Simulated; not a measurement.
System: LiH, space group P6_3/mmc (No. 194) (cell built by us, not taken from a database).

The given structure:
```yaml
crystal:
  lattice:
    - [3.23463, 0.00000, 0.00000]
    - [-1.61731, 2.80127, 0.00000]
    - [0.00000, 0.00000, 4.04283]
  atoms:
    - { symbol: Li, position: [0.33333, 0.66667, 0.93750] }
    - { symbol: Li, position: [0.66667, 0.33333, 0.43750] }
    - { symbol: H, position: [0.33333, 0.66667, 0.43750] }
    - { symbol: H, position: [0.66667, 0.33333, 0.93750] }
```

Computed with an electronic-structure code: Born effective charges by linear response at the zone centre, in units of the proton charge, Cartesian axes of the given cell; DFT, PBEsol, plane waves, PAW. Level: PBEsol, no spin polarisation.

- periodic directions: 3
- potentials: PAW
- wave cutoff: 420 eV
- k mesh: 9×9×6

Describe the result: the mean Born effective charge of each atom. The cases: Li 1; Li 2; H 1; H 2.

All are equal in size, 0.86 e, and the charges add up to 0.00 e. Li 1, Li 2, H 1 and H 2 are equally anisotropic; for Li 1: its diagonal components run from 0.77 to 1.05 e.

```json
{"atom": "Li 1", "mean Born effective charge (e)": "0.86", "Born charge xx (e)": "0.773", "Born charge zz (e)": "1.048"}
{"atom": "Li 2", "mean Born effective charge (e)": "0.86", "Born charge xx (e)": "0.773", "Born charge zz (e)": "1.048"}
{"atom": "H 1", "mean Born effective charge (e)": "-0.86", "Born charge xx (e)": "-0.773", "Born charge zz (e)": "-1.048"}
{"atom": "H 2", "mean Born effective charge (e)": "-0.86", "Born charge xx (e)": "-0.773", "Born charge zz (e)": "-1.048"}
```

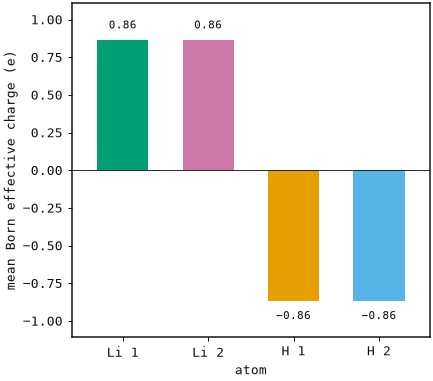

Limits of the calculation: response not fully shown to be converged on the k mesh; structure snapped to symmetry.

Timing: the PBEsol phonon run behind this took 25 s of wall time on 2 threads of Intel Xeon 6975P-C (Granite Rapids), with a peak memory of 0.81 GiB. Launch command: `dft run input.yaml --threads 2 --pin off --max-ram 2211MiB --backend cpu --events-out ev --progress --plain --runs-dir out`. The host was shared, so the time is rough. The program was a development build.
